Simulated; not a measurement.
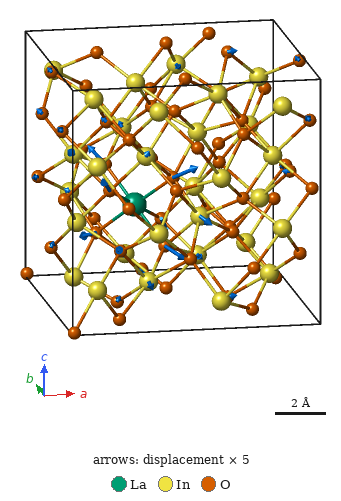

A relaxation of a defect cell of composition LaIn31O48. The starting structure is drawn; blue arrows show the displacements, 5 times their true length.

A ball-and-stick model of the cell of the calculation (origin shifted), seen slightly off an axis.

The calculation used DFT, PBEsol, PAW, plane waves. (plane-wave cutoff 420 eV; k-point mesh 1 × 1 × 1; mesh shifted by (0.25, 0.25, 0.25); no spin polarisation; atoms relaxed in a fixed cell; force threshold 0.03 eV/Å; at most 80 steps)

> Atoms of which element are displaced furthest, and by how much?

Oxygen: up to 0.27 Å, against 0.14 Å for indium.

> Describe the change and its energy.

After 4 geometry steps the energy has fallen by 2.810 eV per cell of the calculation. The largest force component goes from 3.4 to 0.026 eV/Å. The atom that moves furthest is an O atom (0.27 Å along [3 −3 2]). Largest moves by element: O 0.27 Å, In 0.14 Å, La 0.04 Å. The lattice vectors keep their values. Some distances before and after: La–O 2.111 → 2.368 Å, La–O 2.140 → 2.365 Å, La–O 2.169 → 2.365 Å, La–O 2.211 → 2.368 Å. Bond angles that change, for instance: O–In–O 76.4° → 85.5°, O–In–O 76.8° → 85.5°, In–O–In 122.6° → 131.1°.

The PBEsol relaxation behind this (80 atoms in its input) took 8.1 s of wall time on one NVIDIA GB300 GPU, with 8 threads of Arm Neoverse V2. Command: `dft run in.yaml --threads 8 --pin off --max-ram 118750MiB --runs-dir r --events-out ev --progress --plain --backend cuda --devices 0,`. The host was shared, and the program was a development build.
